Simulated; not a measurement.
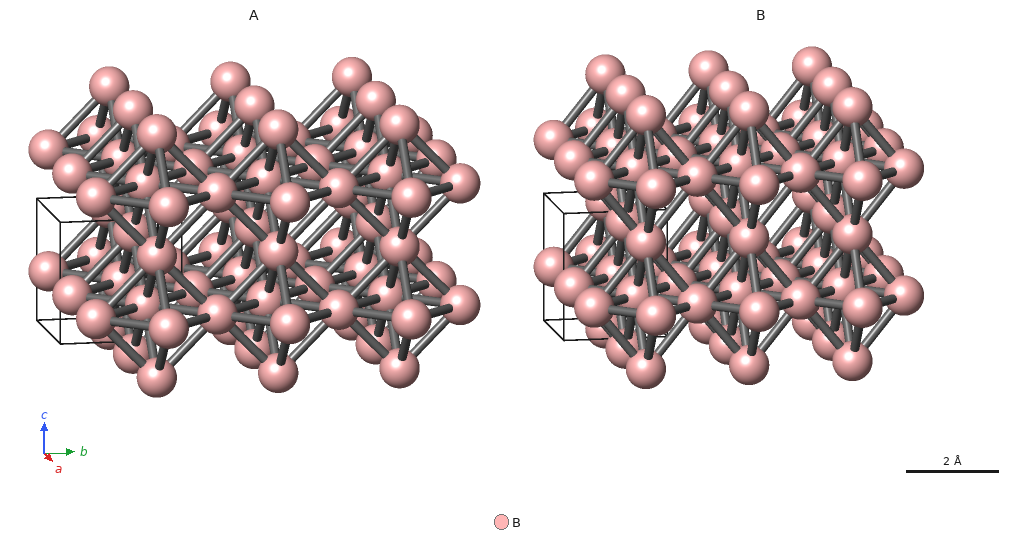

Two geometries of crystalline B (a generated structure, set up in P4/mmm) (coarse preliminary run), drawn at one scale. One is the start of a relaxation, the other its converged end. A ball-and-stick model of the cell of the calculation, repeated 3 × 3 × 2 with one cell outlined, seen slightly off an axis.

Computed with an electronic-structure code, DFT PBE, scalar-relativistic, plane waves, PAW. Set-up: plane-wave cutoff 420 eV; k-point mesh 8 × 8 × 6; occupations gaussian; smearing width 0.1 eV; no spin polarisation; cell and atoms relaxed; force threshold 0.04 eV/Å; at most 70 steps.

Q: Which geometry has the lower energy?

A: Structure A is the relaxed one. No atom moves by more than 0.005 Å relative to the cell. The drawn cell changes as follows: a = b 2.291 → 2.693 Å (+17.5 %), c 2.819 → 2.702 Å (−4.1 %); the volume changes by +32.4 %. Near-neighbour distances that change, for instance: B–B 2.291 → 2.693 Å, B–B 1.620 → 1.904 Å, B–B 1.816 → 1.908 Å. The space group (tolerance 0.01 Å) goes from P4/mmm (No. 123) to Pm-3m (No. 221). The energy falls by 2.572 eV per cell of the calculation in 8 accepted moves (10 points after the start). All forces vanish by symmetry, so only the cell relaxes. Pressure: 123.45 GPa at the start and 0.00 GPa at the end. At 2 points the geometry stayed and the basis and grid were re-selected for the new cell (energy shift of 68.2 meV per cell of the calculation at most each time).

Limits of the set-up: the k-point mesh may be coarse for a cell with partly filled bands.

Timing: the PBE cell relaxation behind this (3 atoms in its input) needed 14 s (wall time) on one thread of Arm Neoverse N1, with a peak memory of 0.26 GiB. Launch command: `dft run input.yaml --threads 1 --pin off --max-ram 2560MiB --backend cpu --events-out ev --progress --plain --runs-dir out`. The host was shared, so the time is rough. The program was a development build.
